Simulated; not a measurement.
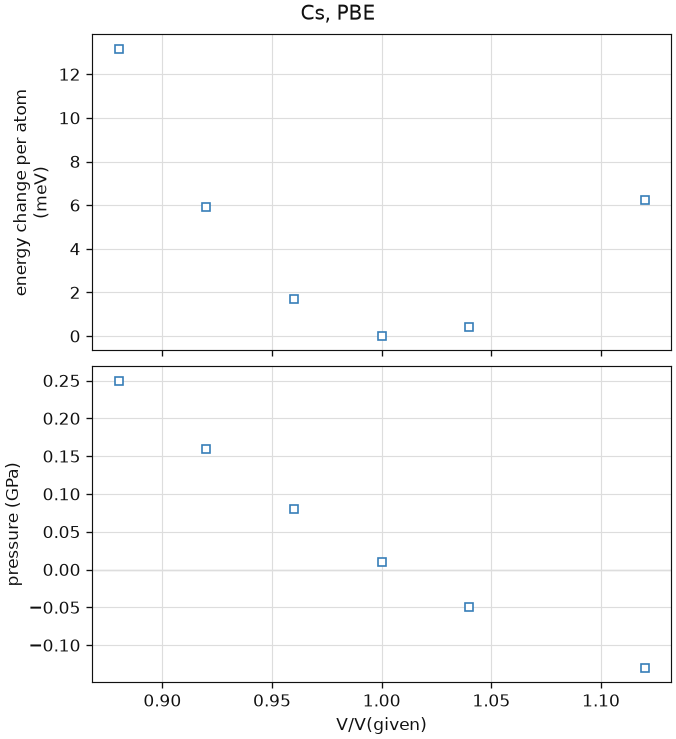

Plotted: energy change per atom and pressure against V/V(given) for Cs, space group Pm-3m (No. 221).

The given structure:
```cif
data_structure
_symmetry_space_group_name_H-M 'P 1'
_symmetry_Int_Tables_number 1
_cell_length_a 5.0345
_cell_length_b 5.0345
_cell_length_c 5.0345
_cell_angle_alpha 90.000
_cell_angle_beta 90.000
_cell_angle_gamma 90.000
_cell_volume 127.60
loop_
_atom_site_label
_atom_site_type_symbol
_atom_site_fract_x
_atom_site_fract_y
_atom_site_fract_z
_atom_site_occupancy
Cs1 Cs 0.00000 0.00000 0.00000 1
```

Method: plane-wave DFT, scalar-relativistic PAW made under PBE with cores redone for the functional, no dispersion; the given relaxed cell is scaled uniformly, energy at zero smearing counts from the unscaled cell, pressure at the given Fermi-Dirac smearing is positive in compression. Level: PBE, no spin polarisation.

wave cutoff 420 eV; smearing width 0.1 eV; k mesh 7×7×7.

V(given) is 127.60 Å³/atom.

The point at V/V(given) 1.08 is left out of the plot. What does the calculation give there?

```json
{"V/V(given)": "1.08", "energy change per atom (meV)": "2.60", "pressure (GPa)": "-0.09"}
```

Time and hardware: 7 timed runs behind this (PBE equation of state) took 1.6 to 2.8 s of wall time each (median 2.4 s), on one thread (processor not recorded). The program was a development build.
